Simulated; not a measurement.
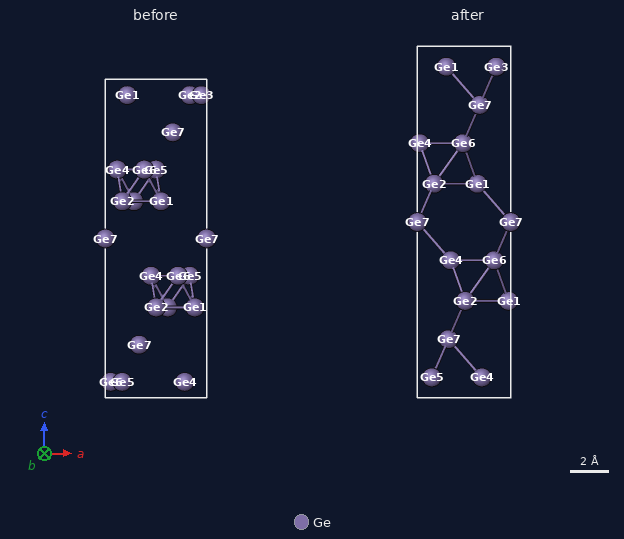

The structure of a crystal of Ge (a generated structure, set up in R-3) (coarse preliminary run) before (left) and after (right) a relaxation, at one scale.

A ball-and-stick model of the conventional cell (3 times the calculation's cell), seen along the b axis. Lengths and directions refer to the drawn axes.

All numbers below come from DFT PBE, scalar-relativistic, plane waves, PAW.

Input
```yaml
crystal:
  lattice:
    - [3.14034674, 1.81308004, 5.70391129]
    - [-3.14034674, 1.81308004, 5.70391129]
    - [0.0, -3.62616007, 5.70391129]
  atoms:
    - { symbol: Ge, position: [0.16658998, 0.78471, 0.89936] }
    - { symbol: Ge, position: [0.78471, 0.89936, 0.16658998] }
    - { symbol: Ge, position: [0.89936, 0.16658998, 0.78471] }
    - { symbol: Ge, position: [0.83341002, 0.21529, 0.10064] }
    - { symbol: Ge, position: [0.21529, 0.10064, 0.83341002] }
    - { symbol: Ge, position: [0.10064, 0.83341002, 0.21529] }
    - { symbol: Ge, position: [0.5, 0.5, 0.5] }
basis:
  ecutwfc: 420
kpoints:
  mp_grid: { grid: [3, 3, 3] }
hamiltonian:
  xc: pbe
scf:
  occupations: { method: gaussian, width: 0.1 }
  lower_state_search: "off"
output:
  forces: true
  stress: true
  eigenvalues: true
relax:
  adjacent_minimum: "off"
  f_tol: 0.04
  max_steps: 70
  cell: { stress_tol: 0.4 }
```

Run as
```bash
dft run input.yaml --threads 1 --pin off --max-ram 2560MiB --backend cpu --events-out ev --progress --plain --runs-dir out
```

**Describe what moved and what it gained.**

The largest moves relative to the cell, 0.60 Å, are those of Ge1, Ge2, Ge3, Ge4, Ge5 and Ge6. Ge3 goes roughly along −a. The drawn cell changes as follows: a = b 6.281 → 5.795 Å (−7.7 %), c 17.112 → 18.882 Å (+10.3 %); the volume changes by −6.1 %. Among the contacts that change: Ge1–Ge5 2.102 → 2.679 Å, Ge1–Ge2 2.132 → 2.694 Å, Ge1–Ge7 3.183 → 2.726 Å. The space group, which depends on the tolerance, stays R-3 (No. 148). The energy falls by 1991 meV per atom in 7 accepted moves (8 points after the start). Largest force component: 13 eV/Å at the start, 0.015 eV/Å at the end. Pressure: 37.70 GPa at the start and 0.14 GPa at the end. The SCF was repeated once at an unchanged geometry on a basis and grid sized afresh for the cell, which shifted the energy by 0.4 meV per atom at most.

The PBE cell relaxation behind this (7 atoms in its input) took 50 s on one thread of Arm Neoverse V1, with a peak memory of 0.44 GiB. The host was shared, so the time is rough. The program was a development build.
